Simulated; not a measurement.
# Single-point calculation of Co (part 2 of 2)

The same run, continued: Co (Fm-3m, 1 atom in the cell); DFT HSE06, scalar-relativistic, plane waves, PAW, spin-polarised; cutoff 420 eV, 10×10×10 k-mesh, Gaussian smearing of 0.05 eV, collinear spins. The structure was made by a generator; it need not be a known phase. It belongs to a series of runs on one base structure; here: volume 11.231 Å³/atom.

Geometry of the input (Å; fractional positions):
```
0.0000  1.7775  1.7775
1.7775  0.0000  1.7775
1.7775  1.7775  0.0000
Co 0.0000  0.0000  0.0000
```

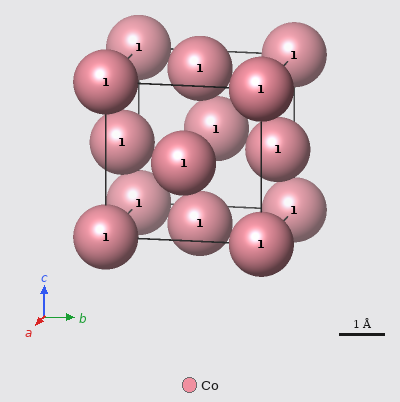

*The structure as given in the input (spheres-only view of the cell 4 times as large as that of the calculation, set on its symmetry axes, seen slightly off an axis; atoms are numbered from 1 in the order of the input).*

### The program's output, continued
```
SCF iter   1: F=—  HF=-5124.212968 eV  |F-HF|=—  |Δ(HF+E_count)|=         —  Δρ=6.32e-4 (↑2.70e-4 ↓6.32e-4)  dr2=1.41e-5  dr2_m=1.91e-5  M=1.891 μB ∫|m|=2.273 μB  β_m=0.30  ethr=3.64e-5  ⟨swp⟩=2.5  Hψ=2957  notcnv=0
preconditioner: auto → none  [insulator: Δε(μ)=0.072 eV  Ē_g=18.187 eV  σ=0.050 eV  W_gap=0.64  n_scr=0 (ndim 8)  ℏωp=33.2 eV  f_vac=0.000  D(μ)=0.68/eV (n_scr^D=8)]
SCF iter   2: F=—  HF=-5124.212992 eV  |F-HF|=—  |Δ(HF+E_count)|=   2.40e-5  Δρ=3.72e-4 (↑3.72e-4 ↓2.98e-4)  dr2=3.42e-6  dr2_m=9.96e-6  M=1.891 μB ∫|m|=2.273 μB  β_m=0.43  ethr=7.61e-8  ⟨swp⟩=4.1  Hψ=3170  notcnv=0
SCF iter   3: F=—  HF=-5124.212996 eV  |F-HF|=—  |Δ(HF+E_count)|=   3.60e-6  Δρ=2.70e-4 (↑1.95e-4 ↓2.70e-4)  dr2=1.03e-6  dr2_m=5.29e-6  M=1.890 μB ∫|m|=2.273 μB  β_m=0.65  ethr=1.83e-8  ⟨swp⟩=3.0  Hψ=2340  notcnv=0
SCF iter   4: F=—  HF=-5124.213000 eV  |F-HF|=—  |Δ(HF+E_count)|=   4.19e-6  Δρ=2.83e-4 (↑4.97e-5 ↓2.83e-4)  dr2=6.29e-6  dr2_m=1.95e-6  M=1.889 μB ∫|m|=2.272 μB  β_m=0.65  ethr=4.81e-9  ⟨swp⟩=3.5  Hψ=3036  notcnv=0
SCF iter   5: F=—  HF=-5124.212999 eV  |F-HF|=—  |Δ(HF+E_count)|=   4.17e-7  Δρ=7.34e-5 (↑6.31e-5 ↓7.34e-5)  dr2=1.48e-7  dr2_m=4.58e-7  M=1.888 μB ∫|m|=2.271 μB  β_m=0.91  ethr=4.81e-9  ⟨swp⟩=3.6  Hψ=3209  notcnv=0
SCF iter   6: F=—  HF=-5124.213000 eV  |F-HF|=—  |Δ(HF+E_count)|=   7.87e-7  Δρ=3.30e-5 (↑3.30e-5 ↓1.89e-5)  dr2=3.06e-8  dr2_m=6.13e-8  M=1.887 μB ∫|m|=2.270 μB  β_m=0.95  ethr=3.15e-10  ⟨swp⟩=4.0  Hψ=3969  notcnv=0
SCF iter   7: F=—  HF=-5124.213000 eV  |F-HF|=—  |Δ(HF+E_count)|=   2.16e-7  Δρ=2.72e-5 (↑1.08e-5 ↓2.72e-5)  dr2=7.79e-8  dr2_m=1.94e-8  M=1.886 μB ∫|m|=2.269 μB  β_m=0.98  ethr=9.69e-11  ⟨swp⟩=4.0  Hψ=3409  notcnv=0
SCF iter   8: F=—  HF=-5124.213000 eV  |F-HF|=—  |Δ(HF+E_count)|=   4.98e-8  Δρ=9.49e-6 (↑9.49e-6 ↓5.88e-6)  dr2=1.29e-8  dr2_m=8.02e-10  M=1.885 μB ∫|m|=2.269 μB  β_m=0.99  ethr=9.69e-11  ⟨swp⟩=4.0  Hψ=3525  notcnv=0
SCF iter   9: F=-5124.213000 eV  HF=-5124.213000 eV  |F-HF|=3.69e-10  |Δ(HF+E_count)|=   1.11e-8  Δρ=2.94e-6 (↑2.94e-6 ↓1.07e-6)  dr2=5.59e-10  dr2_m=3.03e-10  M=1.885 μB ∫|m|=2.268 μB  ethr=7.23e-11  ⟨swp⟩=2.7  Hψ=2412  notcnv=0
SCF 3 converged in 9 iterations: F = -5124.213000 eV  dr2 = 5.59e-10
  Residual-converged pass: ⟨swp⟩=3.0  Hψ=2499  notcnv=0  max |occ|·‖R‖ = 2.4e-6 eV (tolerance 2.4e-6 eV)  dr2=5.63e-10  dr2_m=2.97e-10  dr2_onsite=3.36e-10  max |Δocc| = 5.2e-11
hybrid outer 2: dexx = +5.563e-5 eV, tail = 2.00e-6 eV, Δε = 3.10e-2 eV (about 4.60e-3 eV left of the loop's levels)
Exchange kernel: α = 0.2500, screened, ω = 0.2079 Å⁻¹, Wigner–Seitz truncation, v(0) = 1046.7849 eV·Å³, q-mesh 10×10×10, nearest image of the exchange supercell L = 25.14 Å, pair-density grid 12×12×12, without the augmentation charges, whose exchange is taken in its separable form by FFT convolution over the k-point mesh (sized by the pseudopotential files, 15×15×15 at the most), smooth part of the exact exchange by density-matrix convolution
Frozen-core exchange: fock
SCF iter   1: F=—  HF=-5124.213003 eV  |F-HF|=—  |Δ(HF+E_count)|=         —  Δρ=1.78e-5 (↑1.78e-5 ↓1.45e-5)  dr2=5.27e-8  dr2_m=1.19e-8  M=1.885 μB ∫|m|=2.269 μB  β_m=0.30  ethr=2.09e-8  ⟨swp⟩=2.1  Hψ=2648  notcnv=0
preconditioner: auto → none  [insulator: Δε(μ)=0.063 eV  Ē_g=18.183 eV  σ=0.050 eV  W_gap=0.60  n_scr=0 (ndim 8)  ℏωp=33.2 eV  f_vac=0.000  D(μ)=0.76/eV (n_scr^D=8)]
SCF iter   2: F=—  HF=-5124.213003 eV  |F-HF|=—  |Δ(HF+E_count)|=   5.97e-8  Δρ=1.64e-5 (↑1.05e-5 ↓1.64e-5)  dr2=1.91e-8  dr2_m=9.79e-9  M=1.885 μB ∫|m|=2.269 μB  β_m=0.50  ethr=1.83e-10  ⟨swp⟩=3.2  Hψ=2768  notcnv=0  defer=1
SCF iter   3: F=—  HF=-5124.213003 eV  |F-HF|=—  |Δ(HF+E_count)|=   2.81e-8  Δρ=1.16e-5 (↑1.16e-5 ↓1.07e-5)  dr2=2.87e-9  dr2_m=1.02e-8  M=1.885 μB ∫|m|=2.269 μB  β_m=0.75  ethr=8.39e-11  ⟨swp⟩=3.1  Hψ=2684  notcnv=0
SCF iter   4: F=—  HF=-5124.213003 eV  |F-HF|=—  |Δ(HF+E_count)|=   9.41e-9  Δρ=1.86e-5 (↑4.82e-6 ↓1.86e-5)  dr2=2.52e-8  dr2_m=1.01e-8  M=1.885 μB ∫|m|=2.268 μB  β_m=0.87  ethr=1.28e-11  ⟨swp⟩=3.8  Hψ=3107  notcnv=0
SCF iter   5: F=-5124.213003 eV  HF=-5124.213003 eV  |F-HF|=3.12e-8  |Δ(HF+E_count)|=   2.20e-8  Δρ=1.91e-5 (↑1.91e-5 ↓5.33e-6)  dr2=3.26e-8  dr2_m=5.10e-9  M=1.885 μB ∫|m|=2.268 μB  β_m=0.87  ethr=1.28e-11  ⟨swp⟩=4.0  Hψ=3749  notcnv=0
SCF iter   6: F=—  HF=-5124.213003 eV  |F-HF|=—  |Δ(HF+E_count)|=   1.62e-8  Δρ=2.00e-5 (↑2.00e-5 ↓9.65e-6)  dr2=5.12e-8  dr2_m=2.80e-9  M=1.884 μB ∫|m|=2.268 μB  β_m=0.75  ethr=1.28e-11  ⟨swp⟩=3.6  Hψ=3044  notcnv=0
SCF iter   7: F=—  HF=-5124.213003 eV  |F-HF|=—  |Δ(HF+E_count)|=   4.38e-9  Δρ=5.09e-6 (↑5.09e-6 ↓5.07e-6)  dr2=5.85e-10  dr2_m=2.62e-9  M=1.884 μB ∫|m|=2.268 μB  β_m=0.29  ethr=1.28e-11  ⟨swp⟩=3.5  Hψ=2741  notcnv=0
SCF iter   8: F=-5124.213003 eV  HF=-5124.213003 eV  |F-HF|=5.64e-11  |Δ(HF+E_count)|=   9.02e-9  Δρ=1.80e-6 (↑5.01e-7 ↓1.80e-6)  dr2=6.86e-10  dr2_m=9.79e-11  M=1.884 μB ∫|m|=2.268 μB  ethr=1.00e-12  ⟨swp⟩=4.0  Hψ=3599  notcnv=0
SCF 4 converged in 8 iterations: F = -5124.213003 eV  dr2 = 6.86e-10
  Residual-converged pass: ⟨swp⟩=1.5  Hψ=1436  notcnv=0  max |occ|·‖R‖ = 1.4e-6 eV (tolerance 1.4e-6 eV)  dr2=6.86e-10  dr2_m=9.79e-11  dr2_onsite=2.25e-10  max |Δocc| = 1.2e-12
```

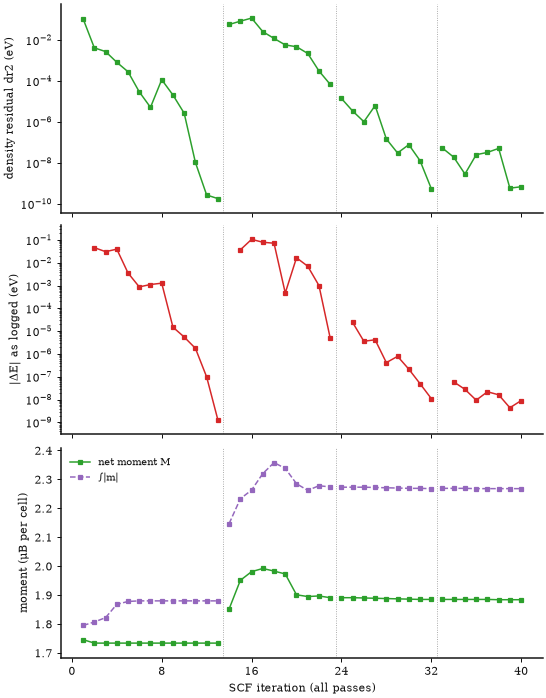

*Convergence of the self-consistent field: density residual dr2, size of the energy change and magnetic moment against the SCF iteration. The run starts with a semilocal functional; after that each stretch between dotted lines is one SCF of the hybrid functional between two exact rebuilds of the exchange operator by the outer loop. Early passes are stopped at a loose threshold.*

The passes take 13, 10, 9 and 8 iterations. The net moment goes from 1.7 to 1.9 μB per cell.

```
hybrid outer 3: dexx = +8.521e-7 eV, tail = 1.11e-8 eV, Δε = 1.88e-3 eV (about 4.34e-4 eV left of the loop's levels), ΔF = 1.85e-31 eV/Å (tail 7.94e-32)
at 1 of the mixer's solves, the last at iteration 4, and at 2 in the SCFs whose states led to this one, it left a direction of its history that read negative out of its fit and stepped the other way along it
this state was not tested for a lower state beside it, because the functional holds exact exchange (a hybrid, or Hartree-Fock), whose exchange loop this test does not read (fock_operator); the stability check (scf.self_checks: high) cannot read this state: a pseudopotential is PAW: the check reads norm-conserving sets alone
hybrid SCF converged: 3 outer / 27 inner (+13 warm-up), last move |dexx| = 8.52e-7 eV, tail = 1.11e-8 eV
Magnetization: 1.8840 μB (9.4420 up, 7.5580 down)
Absolute magnetization: 2.2702 μB (∫|ρ↑−ρ↓|, with the PAW one-centre terms)
Spin contamination: 0.1169 ħ² per cell (⟨S²⟩ above its minimum at these occupations)
Per-site moments (μB) at R_I (Å): [(2.0468104878520195, 1.0369088451141117)]
Free energy (F): -5124.213003 eV
Frozen-core exchange: fock
Harris-Foulkes:  -5124.213003 eV  (|F-HF|=5.64e-11)
Internal energy: -5124.212034 eV  (E = F + TS)
E sigma→0 (E₀):  -5124.212519 eV
Entropy (-TS):   -0.000969 eV (-0.969 meV/atom)
Fermi energy:    18.160147 eV
--- Per-component energies (eV) ---
  E_band       = -308.358517
  E_kinetic    = 452.976910
  E_local      = -2887.784617  (includes V_loc(G=0)·N_el)
  E_nonlocal   = 459.744270
  E_hartree    = 1210.773435
  E_xc         = -125.884567
  E_vxc        = -161.156437  (∫ρ·V_xc dr)
  E_exx        = -84.626370  (= α·E_x^exact, valence–valence)
  E_paw        = -1465.622377  (= ΣΔE_a)
  E_vpaw       = -424.431965  (= ΣTr[D̂ρ^β])
  E_aug_tail   = 0.000056  (compensation charges beyond the density's cutoff)
  E_ewald      = -2683.578466
  E_core_change = -0.210308  (= ΣΔE_core)
  E_smearing   = -0.000969  (= −TS)
  E_closure    = 0.000000  (closes the sum)
  Σ components = -5124.213003   (vs F -5124.213003, Δ=-9.09e-13)
--- Forces (eV/Å), atoms counted from 1 ---
  atom   1  Co     0.00000000     0.00000000    -0.00000000
  max |Σ_I F_I| component: 7.40e-32 eV/Å
--- Stress (GPa, compression-positive) ---
        0.012941      -0.000000      -0.000000
        0.000000       0.012941      -0.000000
        0.000000      -0.000000       0.012941
  P = ⅓ Tr σ = 0.0129 GPa (0.129 kbar)
--- Band table (eV; the first three rows and the last of 94) ---
  k-point 0 ↑: bands = ["-84.7692", "-46.3533", "-46.3533", "-46.3533", "7.9631", "13.1663", "13.1663", "13.1663", "13.6054", "13.6054", "41.6134", "45.7682", "45.7682", "45.7682"]
  k-point 1 ↑: bands = ["-84.7643", "-46.3823", "-46.3576", "-46.3576", "8.3957", "13.0785", "13.2421", "13.2421", "13.5956", "13.5956", "40.2936", "43.1250", "45.1915", "45.1915"]
  k-point 2 ↑: bands = ["-84.7515", "-46.4583", "-46.3692", "-46.3692", "9.5680", "12.9819", "13.1740", "13.1740", "13.8529", "13.8529", "35.6448", "42.2500", "44.3568", "44.3568"]
  k-point 46 ↓: bands = ["-81.3772", "-43.0395", "-42.9703", "-42.9033", "14.3662", "15.2753", "15.6090", "19.3092", "20.6149", "25.3654", "28.4476", "30.2515", "31.0381", "46.0245"]
--- Löwdin populations: 1 site ---
  site symbol       q [e]    m [muB]
     0     Co     16.7397     2.0226
  spilling = 0.015310 (of n_electrons = 17.000000)
```

### File populations.tsv
```
# site	symbol	l	j	q_up	q_dn
# orbitals = lowdin
# n_electrons = 17.000000
# spilling = 0.015310
0	Co	0_3S	-	0.994165	0.994374
0	Co	0_4S	-	0.470491	0.511800
0	Co	1_3P	-	2.998884	2.998676
0	Co	2_3D	-	4.917644	2.853702
```

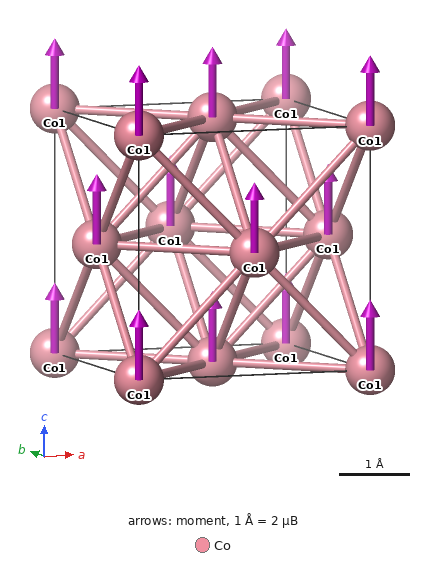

*Magnetic moments of the sites as pink arrows (ball-and-stick view of the cell 4 times as large as that of the calculation, set on its symmetry axes, seen slightly off an axis; atoms are numbered from 1 in the order of the input); small moments hardly show. The run is collinear, so the axis drawn is arbitrary.*

Site moments: Co1 (2.05 μB). They are counted near the atoms and needn't add up to the moment of the cell.

### Key numbers

```json
{"quantity": "outcome", "value": "converged"}
{"quantity": "space group (tolerance 0.01 Å)", "value": "Fm-3m (225)"}
{"quantity": "electrons treated", "value": "17"}
{"quantity": "free energy", "value": "−5124.2130 eV"}
{"quantity": "Fermi energy", "value": "18.160 eV"}
{"quantity": "gap on the k-point mesh", "value": "none (metallic)"}
{"quantity": "net moment of the cell", "value": "1.88 μB"}
{"quantity": "integrated absolute moment", "value": "2.27 μB"}
{"quantity": "pressure", "value": "0.01 GPa"}
{"quantity": "largest force (length of the vector)", "value": "under 0.001 eV/Å"}
{"quantity": "hardware", "value": "4 threads of an x86-64 CPU, shared host"}
{"quantity": "wall time", "value": "19 s (CPU time 64 s)"}
{"quantity": "peak memory", "value": "1.3 GiB"}
```

### Notes

Warnings of the run: no lower state was ruled out; the exchange loop's threshold is looser than advised for the stress; the SCF threshold is looser than advised for the printed stress.
